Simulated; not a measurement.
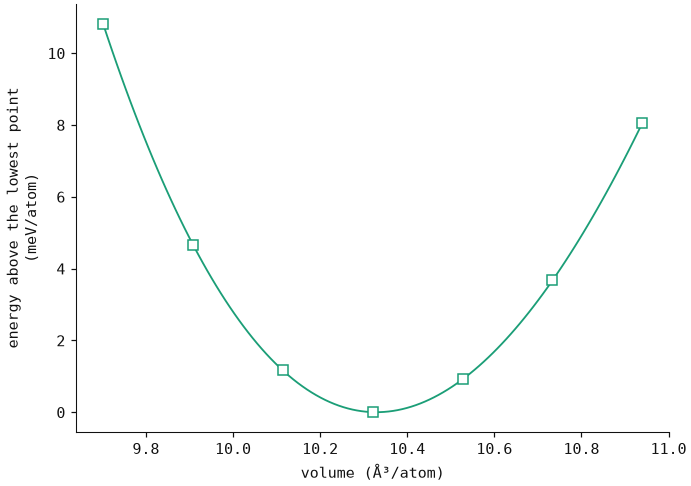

The plot gives the computed energy above the lowest point against volume for OF₂, space group Fm-3m (No. 225) (one of a set of cubic test structures, which need not be the stable phase).

Calculation (development build): equation of state of a cubic crystal from periodic Kohn-Sham density functional theory without spin, third-order Birch-Murnaghan fit to the free energies; pressure corrected for the finite basis. Level: PBE.

```
                setting                   value
         structure type            antifluorite
          atoms in cell                       3
     space group number                     225
       lattice centring  face-centred primitive
                 k mesh                38×38×38
      occupation method             Fermi–Dirac
       occupation width              0.06123 eV
            wave cutoff                  420 eV
               datasets              soft-1 PAW
      density tolerance                1e-07 eV
                  bands                      14
   density cutoff ratio                       4
search for lower states                 default
```

### Give the fitted equation-of-state parameters.

A third-order Birch–Murnaghan fit gives V0 = 10.33 Å³/atom, B0 = 80.2 GPa and B′ = 5.1.

Note: cubic model structure, not the ambient form; no spin polarisation, a magnetic state may lie lower.
